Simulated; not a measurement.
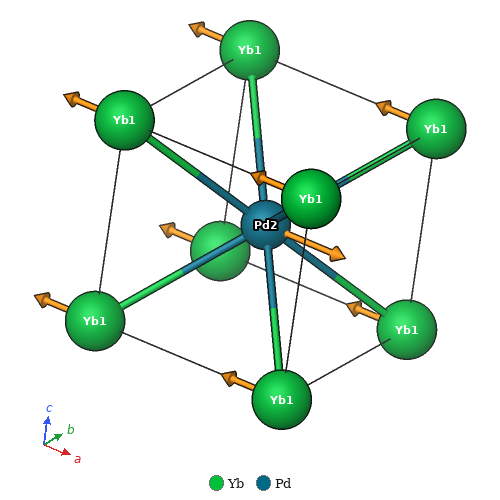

The system is YbPd (Pm-3m, No. 221; 2 atoms in the cell); the picture shows the reference structure; orange arrows give the pattern of the mode. 
- The energy is mapped over a normal mode and a strain (zone-centre modes of the 2-atom cell of this scan) (x, y and z along the cube axes).
- The first coordinate is: amplitude of mode 4 (116 cm⁻¹), largest displacement in the unstrained cell; the second: normal strain along x.
- Nothing is relaxed (the pattern is fixed in fractional coordinates).
- The scan uses an 11 × 7 grid; 42 points were computed and 35 follow by symmetry.
- Points are written as (first, second).
- Energies are in meV per cell, from the lowest grid point.
- Theory: DFT PBEsol, scalar-relativistic, plane waves, PAW. Settings: cutoff 420 eV, k-mesh 14×14×14, gaussian smearing 0.15 eV, no spin polarisation.

Its coordinates:

```xyz
2
Lattice="3.4281 0.0000 0.0000 0.0000 3.4281 0.0000 0.0000 0.0000 3.4281" Properties=species:S:1:pos:R:3 pbc="T T T"
Yb    0.0000    0.0000    0.0000
Pd    1.7140    1.7140    1.7140
```

Range: amplitude of mode 4 (116 cm⁻¹), largest displacement in the unstrained cell from −0.266 to 0.266 Å; normal strain along x from −7.00 to 7.00 %.

What landscape does the calculation give?

The lowest grid point is at (0.000 Å, 0.00 %). No other kind of well shows on this grid. The highest grid point, (−0.266 Å, −7.00 %), lies 388 meV above the lowest.

```csv
"second ↓, first →",−0.266,−0.213,−0.160,−0.106,−0.053,0.000,0.053,0.106,0.160,0.213,0.266
7.00,326,227,153,102,72,62,72,102,153,227,326
4.67,309,205,126,71,39,28,39,71,126,205,309
2.33,302,194,111,53,19,7,19,53,111,194,302
0.00,305,195,109,48,12,0,12,48,109,195,305
−2.33,320,208,121,58,21,8,21,58,121,208,320
−4.67,347,236,148,85,47,34,47,85,148,236,347
−7.00,388,278,190,128,90,77,90,128,190,278,388
```

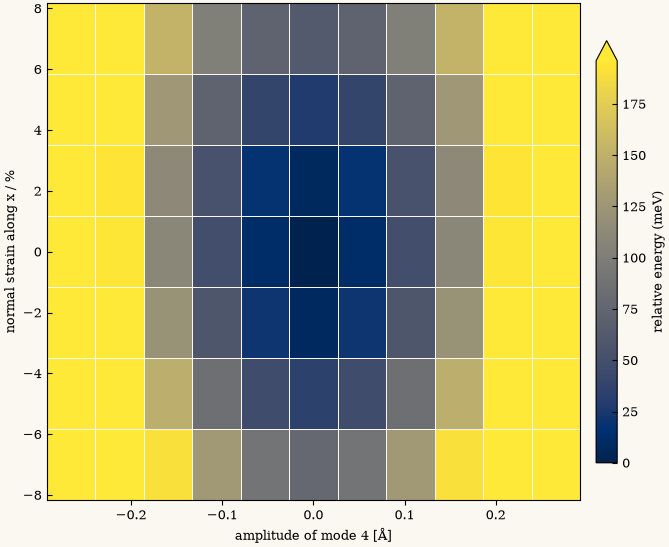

Drawn: one coloured cell a grid point, one colour for all values above the top of the scale.

The whole map (42 points run) took 12 min on 2 threads of Arm Neoverse V1, on a shared host.
